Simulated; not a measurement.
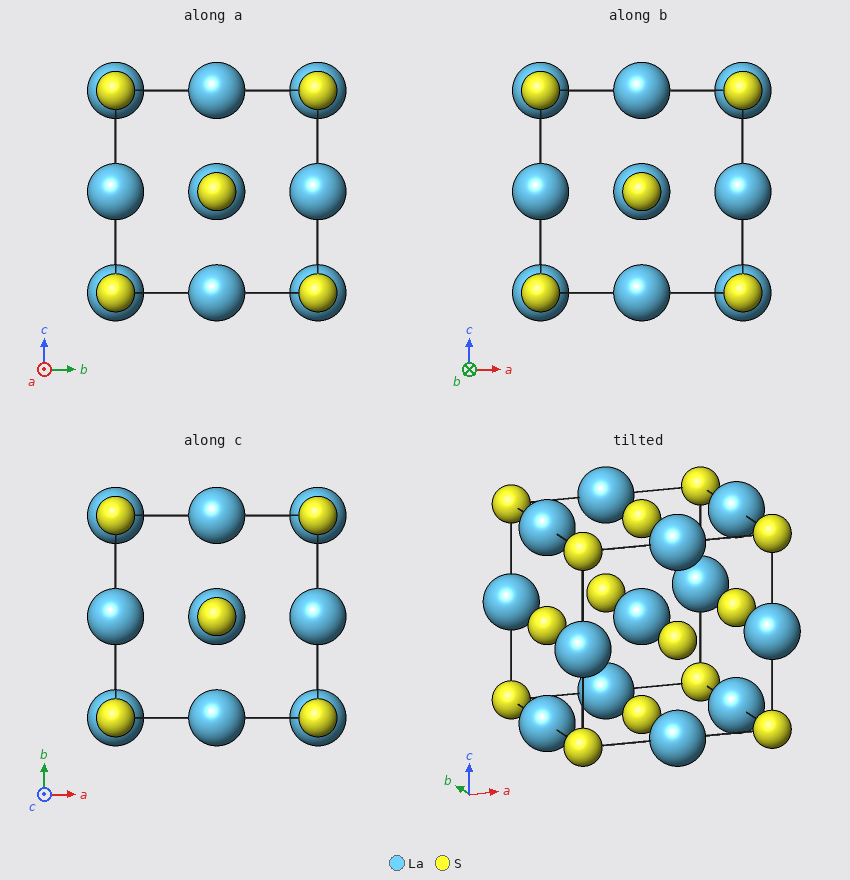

Shown here is a spheres-only view of the crystal, taken along the a axis, along the b axis, along the c axis and slightly off an axis. Atoms at the boundary of the conventional unit cell (the box) are drawn once for each face, edge or corner they touch.

Lattice parameters: a = 5.8420 Å, b = 5.8420 Å, c = 5.8420 Å, α = 90.000°, β = 90.000°, γ = 90.000°.

> From the views, write a CIF with its space group and independent sites.

```cif
data_structure
_symmetry_space_group_name_H-M 'F m -3 m'
_symmetry_Int_Tables_number 225
_cell_length_a 5.8420
_cell_length_b 5.8420
_cell_length_c 5.8420
_cell_angle_alpha 90.000
_cell_angle_beta 90.000
_cell_angle_gamma 90.000
_cell_volume 199.38
loop_
_atom_site_label
_atom_site_type_symbol
_atom_site_symmetry_multiplicity
_atom_site_Wyckoff_symbol
_atom_site_fract_x
_atom_site_fract_y
_atom_site_fract_z
_atom_site_occupancy
La1 La 4 b 0.5000 0.0000 0.0000 1
S1 S 4 a 0.0000 0.0000 0.0000 1
```

Source of the structure: a structure type known for this compound. Earlier steps of the study may have refined or changed the cell and positions. The program was used for an electronic-structure calculation on it.

Timing: the PBEsol single point with spin-orbit coupling behind this (2 atoms in its input) took 13 s on 4 threads of AMD EPYC 7R43 (Zen 3), with a peak memory of 0.61 GiB. The command was `dft run input.yaml --threads 4 --pin off --max-ram 9216MiB --backend cpu --events-out ev --progress --plain --runs-dir out`. The host was shared, so the time is rough. The program was a development build.
